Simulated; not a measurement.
# Single-point calculation, with input and output: AgSbTe2

System: AgSbTe2 (P4/mmm, 4 atoms in the cell).
Method: density functional or hybrid calculation with the settings of its input, plane waves.

The structure was built on a prototype by a generator; it need not be a known phase. The geometry comes from this level: r2SCAN.

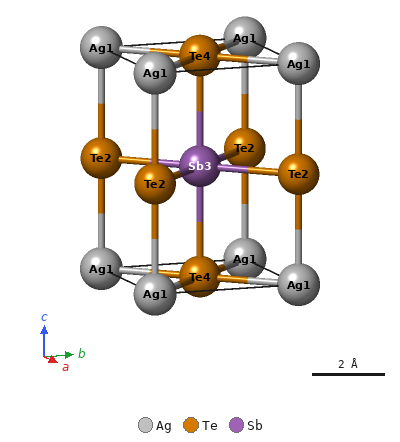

Fig. 1: The input geometry (ball-and-stick view of the cell of the calculation, seen slightly off an axis; atoms are numbered from 1 in the order of the input). Near neighbours in the crystal (not all of them lie inside the picture): Ag has 6 Te at 3.01 to 3.12 Å; Te has 2 Ag at 3.12 Å and 4 Sb at 3.01 Å; Sb has 6 Te at 3.01 to 3.12 Å; Te has 4 Ag at 3.01 Å and 2 Sb at 3.12 Å.

### Input file
```yaml
crystal:
  lattice:
    - [4.2569676428, 0.0, 0.0]
    - [0.0, 4.2569676428, 0.0]
    - [0.0, 0.0, 6.241072493]
  atoms:
    - { symbol: Ag, position: [0.0, 0.0, 0.0] }
    - { symbol: Te, position: [0.0, 0.0, 0.5] }
    - { symbol: Sb, position: [0.5, 0.5, 0.5] }
    - { symbol: Te, position: [0.5, 0.5, 0.0] }
kpoints:
  mp_grid: { grid: [4, 4, 2] }
hamiltonian:
  xc:
    exchange: pbe
    correlation: pbe
    exx: { coeff: 1.5, omega: 0.2078 }
scf:
  occupations: { method: fermi_dirac, width: 0.02 }
  n_extra_bands: 5
output:
  forces: true
  stress: true
  eigenvalues: true
```

Hardware: 4 CPU threads, shared host.

Launch command:
```bash
dft run input.yaml --threads 4 --pin off --max-ram 3686MiB --backend cpu --events-out ev --progress --plain --runs-dir out
```

### What the program printed
```
Error: invalid value for `hamiltonian.xc.exx.coeff`: must be finite and in (0, 1]; got 1.5
```

### Outcome

| quantity | value |
| --- | --- |
| outcome | refused by the program |
| space group (tolerance 0.01 Å) | P4/mmm (123) |

### What went wrong

Some settings of this run were drawn to be unusual or wrong. The program refused the input: “invalid value for `hamiltonian.xc.exx.coeff`: must be finite and in (0, 1]; got 1.5”

The run behind this (4 atoms in its input) lasted 0.02 s of wall time on 4 threads (processor not recorded). The program was a development build.
